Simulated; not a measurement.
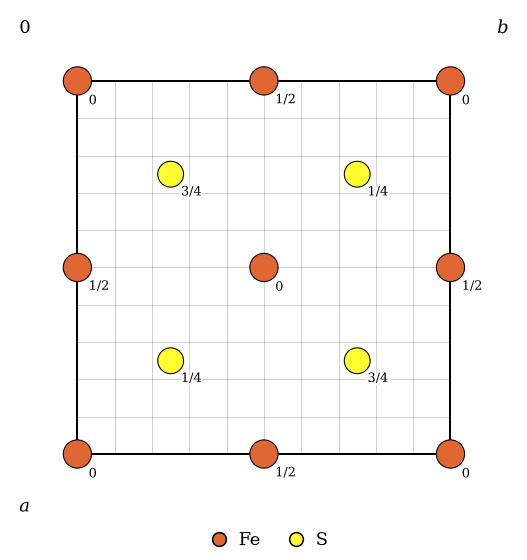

Plan of a unit cell projected along c (a down the page, b across); the numbers are heights as fractions of c, and atoms on the cell's edges are repeated. The grid marks tenths of a and b. Source: the input geometry of an electronic-structure calculation (not necessarily at equilibrium); the starting structure was generated, so it need not be a known form of this composition. Symmetry computed with spglib at a tolerance of 0.002 Å; standard conventional cell.

a = 5.709 Å, b = 5.709 Å, c = 5.709 Å, α = 90.00°, β = 90.00°, γ = 90.00°.

Q: What does the cell contain?

A: 4 Fe, 4 S: FeS, Z = 4.

Q: Which space group?

A: F-43m, No. 216, face-centred cubic.

Q: Give the independent sites, coordinates to two places.

A:
```
atom  site  symmetry     x     y     z
  Fe    4a      -43m  0.00  0.00  0.00
   S    4d      -43m  0.25  0.25  0.75
```

Cost: the PBEsol single point behind this (2 atoms in its input) took 4.5 s on 4 threads (processor not recorded). Command: `dft run input.yaml --threads 4 --pin off --max-ram 4096MiB --backend cpu --events-out ev --progress --plain --runs-dir out`. The program was a development build.
